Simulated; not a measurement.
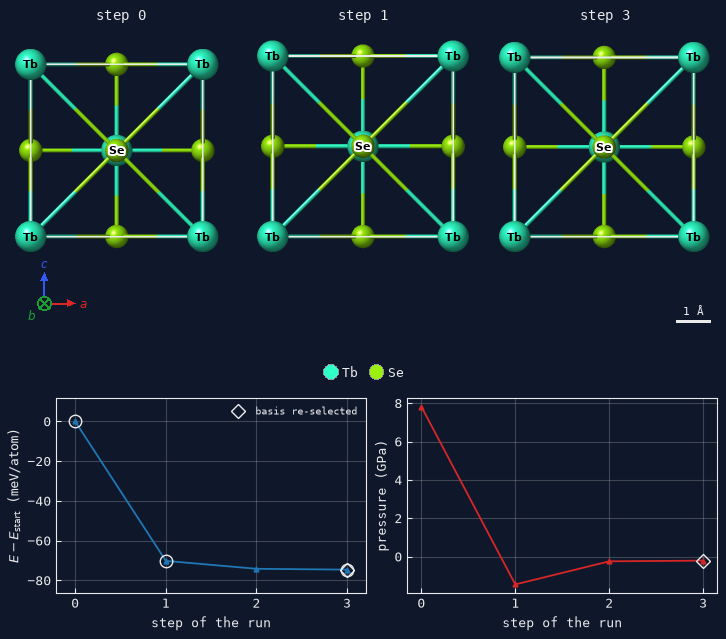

Frames of a relaxation of crystalline Tb2Se3 (a generated structure, set up in Pm-3m) (coarse preliminary run), marked on the history of the run. Style: ball-and-stick. Shown: the cell of the calculation, along the b axis.

Theory: DFT PBE, scalar-relativistic, plane waves, PAW; 4f electrons in the core of a trivalent norm-conserving potential. (plane-wave cutoff 690 eV; k-point mesh 4 × 4 × 4; occupations gaussian; smearing width 0.1 eV; no spin polarisation; cell and atoms relaxed; force threshold 0.04 eV/Å; at most 70 steps)

### Describe the path.

Over 2 accepted moves (3 points after the start) the energy falls by 74.5 meV per atom. All forces vanish by symmetry, so only the cell relaxes. Pressure: 7.82 GPa at the start and −0.21 GPa at the end. The SCF was repeated once at an unchanged geometry on a basis and grid sized afresh for the cell, which shifted the energy by 0.4 meV per atom at most. The atoms keep their places relative to the cell (all moves are under 0.005 Å). The drawn cell changes as follows: a = b = c 5.165 → 5.374 Å (+4.1 %); the volume changes by +12.7 %. Some distances before and after: Se–Tb 3.652 → 3.800 Å, Se–Tb 2.582 → 2.687 Å. The space group stays Pm-3m (No. 221). Cost: 79 s on 1 thread of Intel(R) Xeon(R) Processor @ 2.50GHz (Skylake/Cascade Lake) (shared host), peak memory 0.51 GiB. Energy changes below include the shifts from bases selected anew. From step 0 to 1: volume +15.3 %, energy −70.1 meV per atom. From step 1 to 3: volume −2.3 %, energy −4.4 meV per atom.
